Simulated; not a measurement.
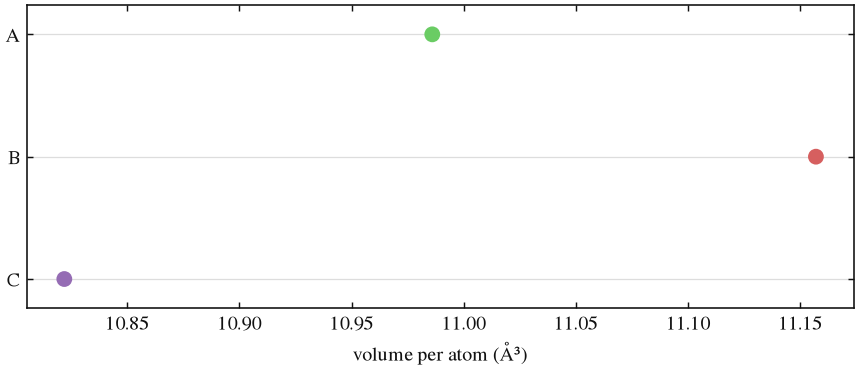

The picture above shows the volume per atom by functional for ZrO₂. The labels are replaced by letters. In alphabetical order the cases are: PBE; PBEsol; r2SCAN.

Calculation: relaxed lattice of one prototype by several density functionals, zero stress, symmetry kept, spin-unpolarised plane waves.

prototype cubic fluorite host; atoms in cell 3; periodic directions 3.

### Which letter stands for which functional?

A: r2SCAN (11.0 Å³); B: PBE (11.2 Å³); C: PBEsol (10.8 Å³).

Time and hardware: 3 timed runs behind this (inputs of 3 atoms) took 3.1 to 3.9 s of wall time each, on 2 threads of AMD EPYC 7R13 (Zen 3). The machines were shared, and the program was a development build.
